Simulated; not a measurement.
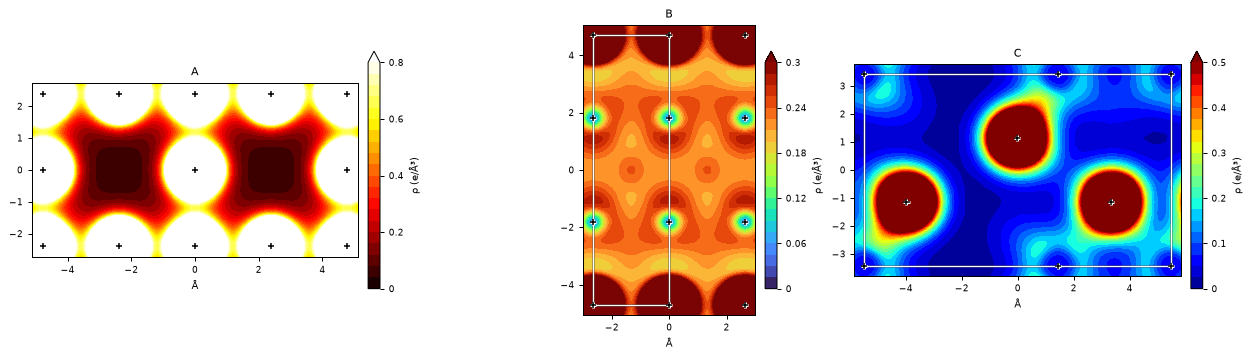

The valence pseudo-density of 3 systems, each on a plane through atoms (crosses mark nuclei in the plane).

These are results of DFT PBE, scalar-relativistic, plane waves, PAW, not measurements.

System 1: Ru, the (001) plane of the conventional cell. Space group Im-3m; a structure generated by program, which may or may not match a known phase; computed without spin polarisation.

System 2: Al₂Te₃, the (110) plane of the conventional cell. Space group P3m1; a structure generated by program, which may or may not match a known phase.

System 3: TiBe₂, the (100) plane of the conventional cell. Space group I4/mmm; a structure generated by program, which may or may not match a known phase; computed without spin polarisation.

Q: Which map belongs to which system?

A: Panel A is system 1, Ru: the plane holds Ru. Ru–Ru (2.39 Å): ρ at the midpoint is about 0.66 e/Å³. Panel B is system 3, TiBe₂: the plane holds Ti and Be. Ti–Ti (2.65 Å): the density is about 0.24 e/Å³ at the midpoint. Panel C is system 2, Al₂Te₃: the plane holds Al and Te. Al–Te (2.71 Å): ρ at the midpoint is about 0.4 e/Å³.

Wall time of the runs: PBE single point (3 atoms), 94 s; PBE cell relaxation (2 runs, 3 to 5 atoms), 4.1 to 8.9 min each. They ran on one thread of Arm Neoverse N1. Each time covers all that its run computed. The hosts were shared, so the times are rough. The program was a development build.
